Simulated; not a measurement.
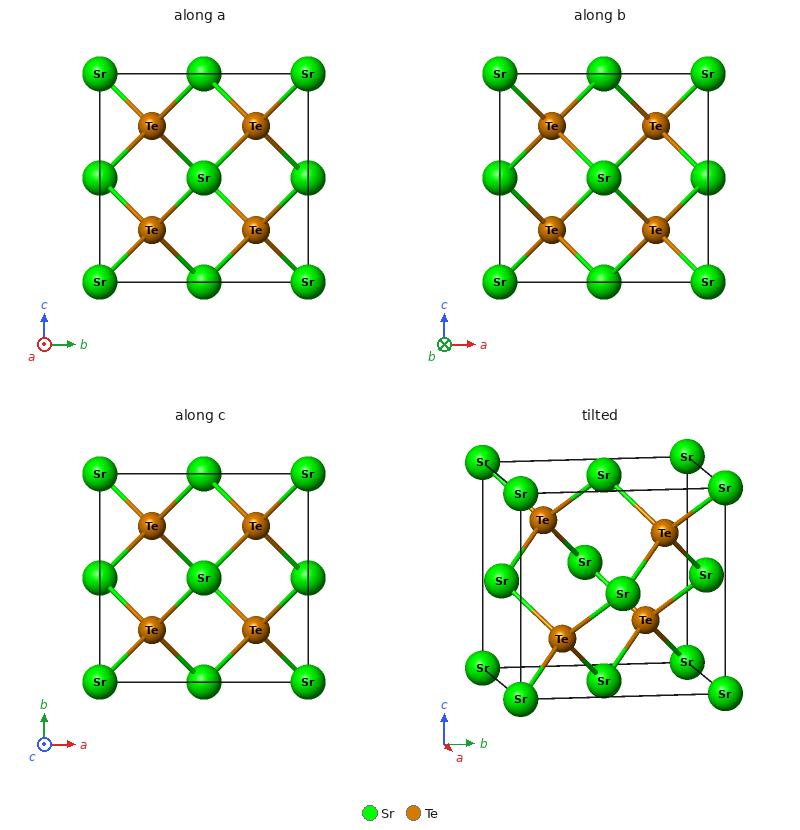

We look at a ball-and-stick model of the crystal along the a axis, along the b axis, along the c axis and slightly off an axis. One conventional unit cell is outlined, and atoms on its boundary appear in each equivalent place.

Lattice parameters: a = 7.319 Å, b = 7.319 Å, c = 7.319 Å, α = 90.00°, β = 90.00°, γ = 90.00°.

> Set out the cell and atoms as a table of Wyckoff sites.

Space group F-43m (No. 216).
```tsv
atom	site	x	y	z
Sr	4a	0.0000	0.0000	0.0000
Te	4d	0.2500	0.2500	0.7500
```

The initial geometry was a structure type filled with these elements by a generator (whether the compound takes this form wasn't checked). Earlier steps of the study may have refined or changed the cell and positions. It was the input of a calculation with the program.

Time and hardware: a run of the PBE single point behind this (2 atoms in its input) took 1.2 s of wall time on one thread of Arm Neoverse V2, with a peak memory of 0.29 GiB. The host was shared, and the program was a development build.
